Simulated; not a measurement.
# Calculations on SrCo₂P₂

### Relaxation

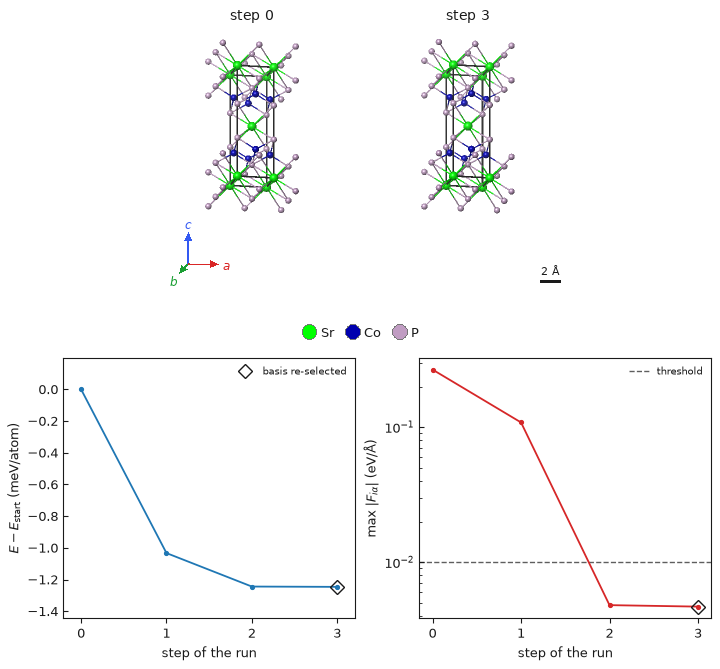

First and last geometry of a relaxation of crystalline SrCo$_{2}$P$_{2}$ (built on the ThCr2Si2 type), with the history of the run. The picture is a ball-and-stick view of the conventional cell (2 times the calculation's cell), seen from a free direction. Lengths and directions refer to the drawn axes.

Case: volume × 1.070.

Method: DFT PBE, scalar-relativistic, plane waves, PAW.

The input:
```yaml
crystal:
  lattice:
    - [-1.9312935279, 1.9312935279, 5.9591599257]
    - [1.9312935279, -1.9312935279, 5.9591599257]
    - [1.9312935279, 1.9312935279, -5.9591599257]
  atoms:
    - { symbol: Sr, position: [0.0, 0.0, 0.0] }
    - { symbol: Co, position: [0.75, 0.25, 0.5], spin: 0.48 }
    - { symbol: Co, position: [0.25, 0.75, 0.5], spin: 0.48 }
    - { symbol: P, position: [0.3462710137, 0.3462710137, 0.0] }
    - { symbol: P, position: [0.6537289863, 0.6537289863, 0.0] }
basis:
  ecutwfc: 420
  ecutrho_ratio: 4
kpoints:
  mp_grid: { grid: [10, 10, 10] }
hamiltonian:
  xc: pbe
scf:
  occupations: { method: gaussian, width: 0.05 }
output:
  forces: true
  stress: true
  eigenvalues: true
  populations: true
magnetization:
  spin_polarized: true
relax:
  f_tol: 0.01
  max_steps: 40
  cell: { stress_tol: 0.1, fix: [volume] }
```

Run as
```bash
dft run input.yaml --threads 4 --pin off --max-ram 7168MiB --backend cpu --events-out ev --progress --plain --runs-dir out
```

Q: Did the run converge, and what did it change?

A: It converged. The largest moves relative to the cell, 0.021 Å, are those of P4 and P5. P4 goes along −c. Co and Sr stay in place. The drawn cell changes at constant volume: a = b 3.863 → 3.853 Å (−0.2 %), c 11.918 → 11.976 Å (+0.5 %). Among the contacts that change: Co2–P4 2.246 → 2.234 Å, Sr1–P4 3.289 → 3.300 Å. The space group stays I4/mmm (No. 139). The energy falls by 1.2 meV per atom in 2 accepted moves (3 points after the start). Largest force component: 0.27 eV/Å at the start, 0.0047 eV/Å at the end. Pressure: −5.64 GPa at the start and −4.85 GPa at the end. At 1 point the geometry stayed and the basis and grid were re-selected for the new cell (energy shift of less than 0.05 meV per atom at most each time).

```json
{"step": "0", "E − E(0), meV/atom": "0.00", "largest force component, eV/Å": "0.2668", "pressure, GPa": "-5.64", "note": ""}
{"step": "1", "E − E(0), meV/atom": "-1.03", "largest force component, eV/Å": "0.1084", "pressure, GPa": "-5.19", "note": ""}
{"step": "2", "E − E(0), meV/atom": "-1.24", "largest force component, eV/Å": "0.0048", "pressure, GPa": "-4.85", "note": ""}
{"step": "3", "E − E(0), meV/atom": "-1.25", "largest force component, eV/Å": "0.0047", "pressure, GPa": "-4.85", "note": "same geometry, new basis"}
```

### Relaxation

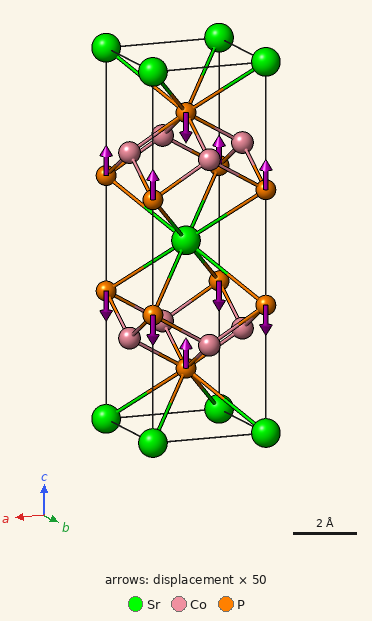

This is a relaxation of solid SrCo2P2 (built on the ThCr2Si2 type). The starting structure is drawn; purple arrows show the displacements (the part carried along by the change of the cell is left out), 50 times their true length.

Style: ball-and-stick. Shown: the conventional cell (2 times the calculation's cell), from a free direction. Lengths and directions refer to the drawn axes.

Case: volume × 1.100.

Level of theory: DFT PBE, scalar-relativistic, plane waves, PAW.

Input
```yaml
crystal:
  lattice:
    - [-1.9444684854, 1.9444684854, 6.0435024264]
    - [1.9444684854, -1.9444684854, 6.0435024264]
    - [1.9444684854, 1.9444684854, -6.0435024264]
  atoms:
    - { symbol: Sr, position: [0.0, 0.0, 0.0] }
    - { symbol: Co, position: [0.75, 0.25, 0.5], spin: 0.51 }
    - { symbol: Co, position: [0.25, 0.75, 0.5], spin: 0.51 }
    - { symbol: P, position: [0.3445059069, 0.3445059069, 0.0] }
    - { symbol: P, position: [0.6554940931, 0.6554940931, 0.0] }
basis:
  ecutwfc: 420
  ecutrho_ratio: 4
kpoints:
  mp_grid: { grid: [10, 10, 10] }
hamiltonian:
  xc: pbe
scf:
  occupations: { method: gaussian, width: 0.05 }
output:
  forces: true
  stress: true
  eigenvalues: true
  populations: true
magnetization:
  spin_polarized: true
relax:
  f_tol: 0.01
  max_steps: 40
  cell: { stress_tol: 0.1, fix: [volume] }
```

Command:
```bash
dft run input.yaml --threads 4 --pin off --max-ram 7168MiB --backend cpu --events-out ev --progress --plain --runs-dir out
```

Question: Atoms of which element are displaced furthest, and by how much?

Answer: Phosphorus: up to 0.020 Å, against 0.000 Å for cobalt.

Question: What did the optimiser do to the structure, and how much energy did it gain?

Answer: After 2 accepted moves (3 points after the start) the energy has fallen by 1.1 meV per atom. Largest force component: 0.25 eV/Å at the start, 0.0044 eV/Å at the end. The pressure goes from −7.22 to −6.49 GPa. At 1 point the geometry stayed and the basis and grid were re-selected for the new cell (energy shift of less than 0.05 meV per atom at most each time). The largest moves relative to the cell, 0.020 Å, are those of P4 and P5. P4 goes along −c. Co and Sr stay in place. The drawn cell changes at constant volume: a = b 3.889 → 3.879 Å (−0.3 %), c 12.087 → 12.151 Å (+0.5 %). Among the contacts that change: Co2–P4 2.255 → 2.244 Å, Sr1–P4 3.331 → 3.342 Å. The space group stays I4/mmm (No. 139). Cost: 15 s on 4 threads of AMD EPYC 9R45 96-Core Processor (Zen 5), with other jobs on the host, peak memory 0.83 GiB.

### Distortion

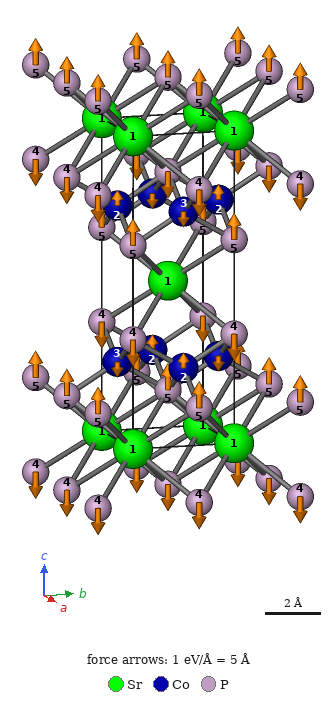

A changed version of crystalline SrCo$_{2}$P$_{2}$ (built on the ThCr2Si2 type), with the computed forces as orange arrows. Besides, the cell is strained by +2.0 % along b and none across it (volume +2.0 %). The picture is a ball-and-stick view of the conventional cell (2 times the calculation's cell), seen slightly off an axis. Lengths and directions refer to the drawn axes.

Method: DFT PBE, scalar-relativistic, plane waves, PAW. Settings: plane-wave cutoff 420 eV; k-point mesh 10 × 10 × 10; occupations gaussian; smearing width 0.05 eV; collinear spin.

How do the forces relate to the distortion?

The atoms keep their fractional coordinates. No relaxation follows. Energy change: +4.6 meV per atom. The pressure goes from 0.0 to −2.2 GPa. The principal stresses (compression positive) are −0.7 GPa along a, −1.7 GPa along c, −4.3 GPa along b. The largest forces, 0.2 eV/Å, act on P4 and P5; on P4 it points along −c. The absolute magnetisation per cell goes from 0.89 to 0.98 μB (net moment 0.79 and 0.87 μB). Among the bonded contacts that change: Co–P 2.213 → 2.213 to 2.245 Å, P–Sr 3.200 → 3.222 Å. The space group (tolerance 0.01 Å) goes from I4/mmm (No. 139) to Immm (No. 71).
